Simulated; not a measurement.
## What a change does: band-structure calculation on MoTe2

System: MoTe2 (P-3m1, 3 atoms in the cell).
Method of the first run: DFT, PBE, plane waves, PAW, no spin polarisation.

The structure was built on a prototype by a generator. The geometry comes from this level: r2scan-rvv10. Text and figures count atoms from 1; the logs count them from 0 in places.

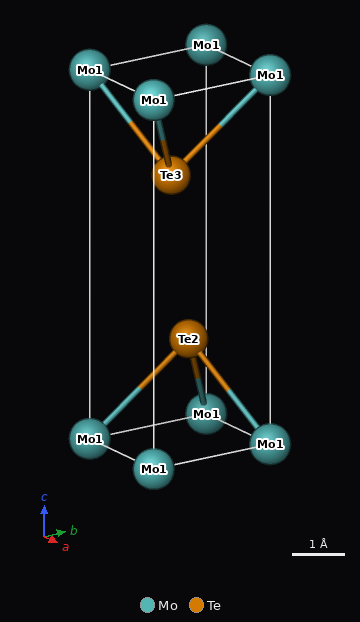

**Figure 1.** The input geometry (ball-and-stick view of the cell of the calculation, seen slightly off an axis; atoms are numbered from 1 in the order of the input).

**Input file, the first run**
```yaml
crystal:
  lattice:
    - [3.5194545156, 0.0, 0.0]
    - [-1.7597272578, 3.047937018, 0.0]
    - [0.0, 0.0, 7.2144528833]
  atoms:
    - { symbol: Mo, position: [0.0, 0.0, 0.0] }
    - { symbol: Te, position: [0.3333333333, 0.6666666667, 0.2534156079] }
    - { symbol: Te, position: [0.6666666667, 0.3333333333, 0.7465843921] }
kpoints:
  mp_grid: { grid: [12, 12, 4] }
  band_path:
    path:
      - [0.0, 0.0, 0.0]
      - [0.5, 0.0, 0.0]
      - [0.3333333333, 0.3333333333, 0.0]
      - [0.0, 0.0, 0.5]
      - [0.5, 0.0, 0.5]
      - [0.3333333333, 0.3333333333, 0.5]
      - [0.2333333333, 0.2333333333, 0.5]
    npoints: 1
hamiltonian:
  xc: pbe
scf:
  occupations: { method: fermi_dirac, width: 0.02 }
  n_extra_bands: 4
output:
  forces: true
  stress: true
  eigenvalues: true
```

Launched with:
```bash
dft run input.yaml --threads 2 --pin off --max-ram 2764MiB --backend cpu --events-out ev --progress --plain --runs-dir out
```

Hardware: 2 threads of Arm Neoverse V2, 24 GiB of memory available, shared host.

**Output, shortened to warnings, some set-up lines, iterations and results (the first run)**
```
Basis set: ecut = 420 eV, 1519 PW (Γ), exchange–correlation on 48×48×100 points (8 copies of the dense FFT grid, shifted against one another)
Symmetry: 12 space group operations
k-points: 69 of 576
Initial density: superposition of atomic densities (neutral atoms: chi_scale 0, normalization atom), corrected by the library's trained network
[...]
SCF iter   1: F=—  HF=-18916.200112 eV  |F-HF|=—  |Δ(HF+E_count)|=         —  Δρ=2.96e-3  dr2=8.90e-3  ethr=1.77e-3  ⟨swp⟩=6.5  Hψ=8177  notcnv=0
SCF iter   2: F=—  HF=-18916.201211 eV  |F-HF|=—  |Δ(HF+E_count)|=   1.10e-3  Δρ=1.13e-3  dr2=4.19e-3  ethr=1.93e-5  ⟨swp⟩=3.3  Hψ=3849  notcnv=0
SCF iter   3: F=—  HF=-18916.200673 eV  |F-HF|=—  |Δ(HF+E_count)|=   5.39e-4  Δρ=4.59e-4  dr2=5.19e-4  ethr=9.11e-6  ⟨swp⟩=2.2  Hψ=3171  notcnv=0
SCF iter   4: F=—  HF=-18916.200602 eV  |F-HF|=—  |Δ(HF+E_count)|=   7.07e-5  Δρ=7.58e-5  dr2=1.14e-5  ethr=1.13e-6  ⟨swp⟩=3.0  Hψ=3397  notcnv=0
SCF iter   5: F=—  HF=-18916.200624 eV  |F-HF|=—  |Δ(HF+E_count)|=   2.18e-5  Δρ=2.31e-5  dr2=5.04e-7  ethr=2.49e-8  ⟨swp⟩=2.0  Hψ=2231  notcnv=0
SCF iter   6: F=-18916.200624 eV  HF=-18916.200624 eV  |F-HF|=4.67e-9  |Δ(HF+E_count)|=   4.44e-8  Δρ=5.08e-6  dr2=1.98e-8  ethr=2.17e-10  ⟨swp⟩=7.3  Hψ=8118  notcnv=0
SCF 1 converged in 6 iterations: F = -18916.200624 eV  dr2 = 1.98e-8
NSCF: frozen V_eff on 7 k-points
SCF converged after 6 iterations
Free energy (F): -18916.200624 eV
Harris-Foulkes:  -18916.200624 eV  (|F-HF|=4.67e-9)
Internal energy: -18916.199149 eV  (E = F + TS)
E sigma→0 (E₀):  -18916.199886 eV
Entropy (-TS):   -0.001474 eV (-0.491 meV/atom)
Fermi energy:    12.483542 eV
--- Per-component energies (eV) ---
  E_band       = -596.486290
  E_kinetic    = 803.755143
  E_local      = -3893.591730  (includes V_loc(G=0)·N_el)
  E_nonlocal   = -476.222962
  E_hartree    = 2156.227591
  E_xc         = -432.374232
  E_vxc        = -437.770041  (∫ρ·V_xc dr)
  E_paw        = -12526.925552  (= ΣΔE_a)
  E_vpaw       = -905.109899  (= ΣTr[D̂ρ^β])
  E_aug_tail   = -0.000292  (compensation charges beyond the density's cutoff)
  E_ewald      = -4547.067115
  E_smearing   = -0.001474  (= −TS)
  E_closure    = 0.000000  (closes the sum)
  Σ components = -18916.200624   (vs F -18916.200624, Δ=0.00e0)
--- Forces (eV/Å), atoms counted from 1 ---
  atom   1  Mo    -0.00000000    -0.00000000     0.00000000
  atom   2  Te     0.00000000    -0.00000000     0.22132253
  atom   3  Te    -0.00000000     0.00000000    -0.22132253
  max |Σ_I F_I| component: 2.78e-17 eV/Å
--- Stress (GPa, compression-positive) ---
        1.314705      -0.000000       0.000000
       -0.000000       1.314705       0.000000
        0.000000       0.000000       2.904125
  P = ⅓ Tr σ = 1.8445 GPa (18.445 kbar)
```

For the second run the input was changed thus:
```diff
-  mp_grid: { grid: [12, 12, 4] }
+  mp_grid: { grid: [6, 6, 2] }
+basis:
+  ecutwfc: 260
```

Predict how the results change.

The free energy of the second run is 468.5 meV per atom higher, the joint effect of these numerical settings. The pressure goes from 1.84 to 2.20 GPa. The largest force goes from 0.221 to 0.337 eV/Å. The SCF takes 8 iterations against 6. The irreducible k-points go from 69 to 14. The plane waves at Γ go from 1519 to 763.

**Output, shortened to warnings, some set-up lines, iterations and results (the second run)**
```
Warning: basis.ecutwfc = 260 eV is below the records' recommended 420 eV, and the density's cutoff is lower with it unless basis.ecutrho_ratio is high enough to keep the records' density cutoff: compare with a run at a higher cutoff
Basis set: ecut = 260 eV, 763 PW (Γ), exchange–correlation on 40×40×80 points (8 copies of the dense FFT grid, shifted against one another)
Symmetry: 12 space group operations
k-points: 14 of 72
Initial density: superposition of atomic densities (neutral atoms: chi_scale 0, normalization atom), corrected by the library's trained network
[...]
SCF iter   1: F=—  HF=-18914.821042 eV  |F-HF|=—  |Δ(HF+E_count)|=         —  Δρ=1.02e-2  dr2=3.25e-2  ethr=1.77e-3  ⟨swp⟩=6.2  Hψ=1520  notcnv=0
SCF iter   2: F=—  HF=-18914.796697 eV  |F-HF|=—  |Δ(HF+E_count)|=   2.43e-2  Δρ=4.60e-3  dr2=6.82e-3  ethr=7.06e-5  ⟨swp⟩=2.0  Hψ=854  notcnv=0
SCF iter   3: F=—  HF=-18914.795075 eV  |F-HF|=—  |Δ(HF+E_count)|=   1.62e-3  Δρ=1.23e-3  dr2=1.49e-3  ethr=1.48e-5  ⟨swp⟩=2.0  Hψ=756  notcnv=0
SCF iter   4: F=—  HF=-18914.795019 eV  |F-HF|=—  |Δ(HF+E_count)|=   5.63e-5  Δρ=6.32e-4  dr2=6.87e-4  ethr=3.24e-6  ⟨swp⟩=2.1  Hψ=476  notcnv=0
SCF iter   5: F=—  HF=-18914.794977 eV  |F-HF|=—  |Δ(HF+E_count)|=   4.19e-5  Δρ=2.53e-4  dr2=1.19e-4  ethr=1.49e-6  ⟨swp⟩=1.6  Hψ=390  notcnv=0
SCF iter   6: F=—  HF=-18914.794979 eV  |F-HF|=—  |Δ(HF+E_count)|=   2.12e-6  Δρ=7.52e-5  dr2=1.31e-5  ethr=2.58e-7  ⟨swp⟩=2.0  Hψ=460  notcnv=0
SCF iter   7: F=—  HF=-18914.795021 eV  |F-HF|=—  |Δ(HF+E_count)|=   4.23e-5  Δρ=1.35e-5  dr2=4.13e-7  ethr=2.86e-8  ⟨swp⟩=2.0  Hψ=472  notcnv=0
SCF iter   8: F=-18914.795021 eV  HF=-18914.795021 eV  |F-HF|=1.35e-8  |Δ(HF+E_count)|=   2.55e-7  Δρ=2.84e-6  dr2=8.54e-9  ethr=2.17e-10  ⟨swp⟩=5.3  Hψ=1330  notcnv=0
SCF 1 converged in 8 iterations: F = -18914.795021 eV  dr2 = 8.54e-9
NSCF: frozen V_eff on 7 k-points
SCF converged after 8 iterations
Free energy (F): -18914.795021 eV
Harris-Foulkes:  -18914.795021 eV  (|F-HF|=1.35e-8)
Internal energy: -18914.794790 eV  (E = F + TS)
E sigma→0 (E₀):  -18914.794906 eV
Entropy (-TS):   -0.000231 eV (-0.077 meV/atom)
Fermi energy:    12.491691 eV
--- Per-component energies (eV) ---
  E_band       = -603.341620
  E_kinetic    = 812.449255
  E_local      = -3891.772361  (includes V_loc(G=0)·N_el)
  E_nonlocal   = -480.206501
  E_hartree    = 2152.183054
  E_xc         = -433.854479
  E_vxc        = -439.569795  (∫ρ·V_xc dr)
  E_paw        = -12526.519390  (= ΣΔE_a)
  E_vpaw       = -908.599537  (= ΣTr[D̂ρ^β])
  E_aug_tail   = -0.007253  (compensation charges beyond the density's cutoff)
  E_ewald      = -4547.067115
  E_smearing   = -0.000231  (= −TS)
  E_closure    = 0.000000  (closes the sum)
  Σ components = -18914.795021   (vs F -18914.795021, Δ=0.00e0)
--- Forces (eV/Å), atoms counted from 1 ---
  atom   1  Mo    -0.00000000    -0.00000000     0.00000000
  atom   2  Te     0.00000000    -0.00000000     0.33673230
  atom   3  Te    -0.00000000     0.00000000    -0.33673230
  max |Σ_I F_I| component: 7.73e-31 eV/Å
--- Stress (GPa, compression-positive) ---
        1.513036      -0.000000       0.000000
       -0.000000       1.513036       0.000000
        0.000000       0.000000       3.584060
  P = ⅓ Tr σ = 2.2034 GPa (22.034 kbar)
```

**The two runs side by side**

| quantity | the first run | the second run |
| --- | --- | --- |
| outcome | converged | converged |
| free energy per atom (eV) | −6305.4002 | −6304.9317 |
| energy per atom, smearing taken to zero (eV) | −6305.4000 | −6304.9316 |
| gap on the mesh (eV) | 0.00 | 0.00 |
| pressure (GPa) | 1.84 | 2.20 |
| largest force (eV/Å) | 0.221 | 0.337 |
| SCF iterations | 6 | 8 |
| irreducible k-points | 69 | 14 |
| plane waves at Γ | 1519 | 763 |
| wall time (shared host) | 3.4 s | 0.7 s |

For the second run: Warnings: the cutoff is below the recommended one.
